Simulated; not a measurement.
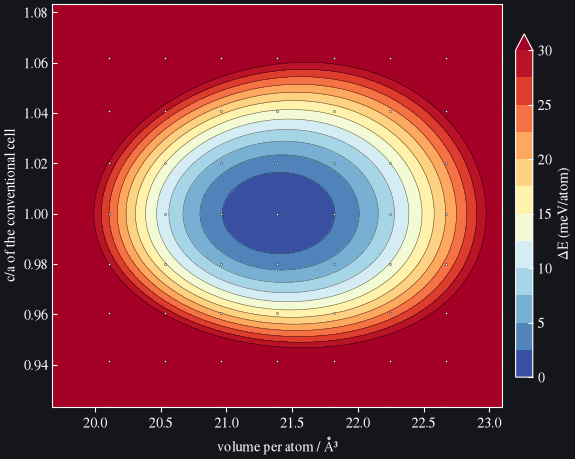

LuSe (Fm-3m, No. 225; 2 atoms in the cell). The energy is mapped over volume and the cell's shape. First axis: volume per atom. Second axis: c/a of the conventional cell. Nothing is relaxed (symmetry fixes all fractional coordinates). The grid has 9 × 9 points. Points are written as (first, second). All energies are given in meV/atom relative to the lowest grid point. Theory: DFT PBEsol, scalar-relativistic, plane waves, PAW. Settings: cutoff 420 eV, k-mesh 16×16×16, gaussian smearing 0.15 eV, no spin polarisation.

In the figure: filled contours, dots at the grid points, one colour for all values above the top of the scale. Between grid points the surface is interpolated.

**Estimate the position of the minimum and the force constants in these coordinates.**

The interpolated minimum is at volume per atom ≈ 21.39 Å³, c/a of the conventional cell ≈ 1.000. The curvatures there are about 0.054 eV/(Å³)² and 38 eV, with a cross term of about 0 eV/Å³ (per cell of 2 atoms). Round the minimum the two coordinates are nearly uncoupled.

Time and hardware: a run of the calculation behind this (2 atoms in its input) needed 8.3 min (wall time) on 2 threads of Intel Xeon 6975P-C (Granite Rapids). Launch command: `dft run input.yaml --threads 2 --pin off --max-ram 5120MiB --backend cpu --events-out ev --progress --plain --runs-dir out`. The host was shared, and the program was a development build.
